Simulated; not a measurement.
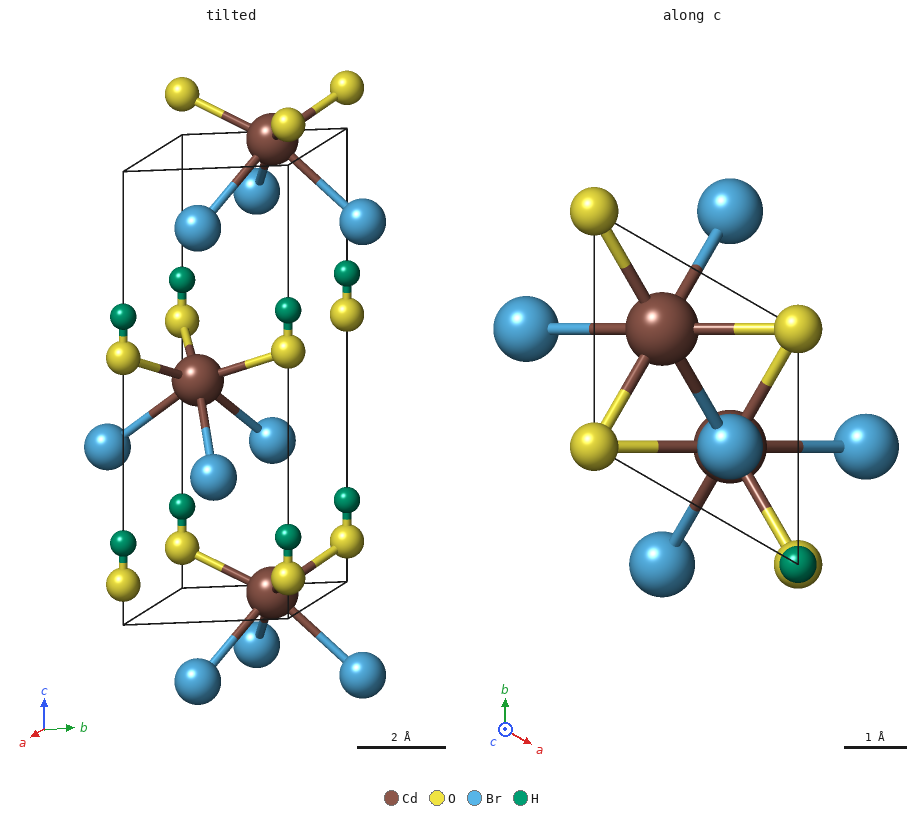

This ball-and-stick model is shown slightly off an axis and along the c axis. Lines trace the edges of the conventional unit cell. Some neighbours outside the box are added. Cell: a = 3.80 Å, b = 3.80 Å, c = 10.61 Å, α = 90.00°, β = 90.00°, γ = 120.00°.

Where the cell comes from: a generated cell, made by putting these elements into a known structure type (the compound may or may not exist in this form). No relaxation was applied. The program was used for an electronic-structure calculation on it.

Give a description of the structure.

Answer. Chemical formula CdHBrO. The lattice is primitive hexagonal and the space group P6_3mc (No. 186). It has 8 atoms to the cell (2 Cd, 2 H, 2 Br, 2 O). Cd bonds to three O and three Br in a distorted octahedral arrangement (about 2.4 Å to O, 2.8 Å to Br). Around each O lie three Cd and one H in a distorted tetrahedral arrangement (about 2.4 Å to Cd, 1.0 Å to H). Each Br atom is coordinated by three Cd in a trigonal pyramidal arrangement at about 2.8 Å. About every H there is one O at about 1.0 Å. The contacts within bonding distance build CdHBrO layers parallel to (001).

Computed with DFT, PAW plane waves, PBE. Settings: a 420 eV plane-wave basis, k-point mesh 8×8×3, cold smearing of 0.078 eV, no spin polarisation.

What is the electronic character?

Answer. A semiconductor at this level, with a gap of 1.93 eV on the k-mesh.

What does a Bader analysis give?

Answer. Cd +1.16 e; H +0.56 e; Br -0.55 e; O -1.17 e.

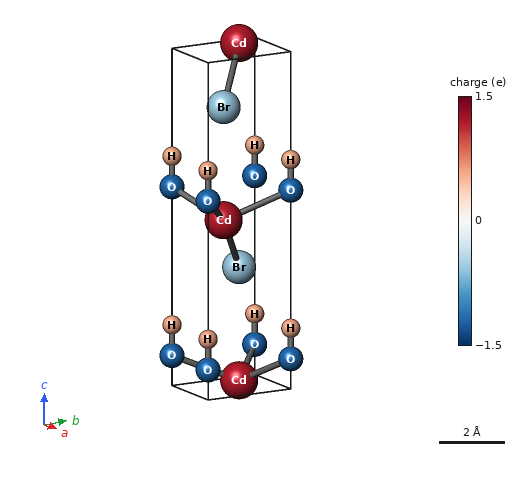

The atoms coloured by those charges. The run's cell of 8 atoms is drawn.

Do the forces and the stress vanish for this geometry?

Answer. No. The largest force is 0.94 eV/Å, on O. The pressure is 1.6 GPa, so the cell would expand. The stress isn't hydrostatic: its largest component is 3.7 GPa in size.

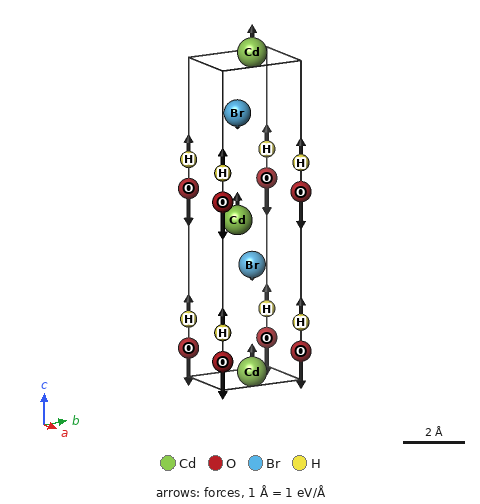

The forces as arrows. The run's cell of 8 atoms is drawn.

Run time: the run behind this (8 atoms in its input) took 1.7 min of wall time on one thread (processor not recorded). The program was a development build.
